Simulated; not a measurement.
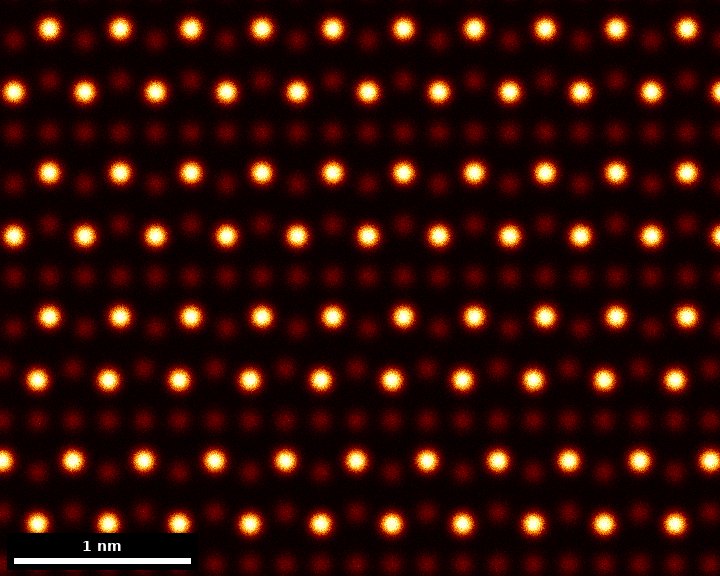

Z-contrast image of PaAs₂ (P4/nmm, No. 129) along [100]. The image is simulated as a sum over atoms of Z^1.7, blurred by a 0.96 Å probe (no channelling). Shot noise was added.

One planar defect was built into the perfect crystal by geometry alone, without relaxation. Host structure: the geometry relaxed at fixed volume with DFT PBE, scalar-relativistic, plane waves, PAW.

### Find the planar defect and say what kind it is.

A planar fault (a stacking fault or antiphase boundary) runs horizontally about 20 Å below the top edge. The part above it is shifted along the boundary by 2/3 of the 4.01 Å repeat of the rows (2.7 Å to the right, the same as 1.3 Å to the left); both parts keep the same orientation.

Cost: the PBE fixed-volume relaxation behind this (6 atoms in its input) took 14 s (wall time) on 8 threads of Arm Neoverse V1. The host was shared, so the time is rough. The program was a development build.
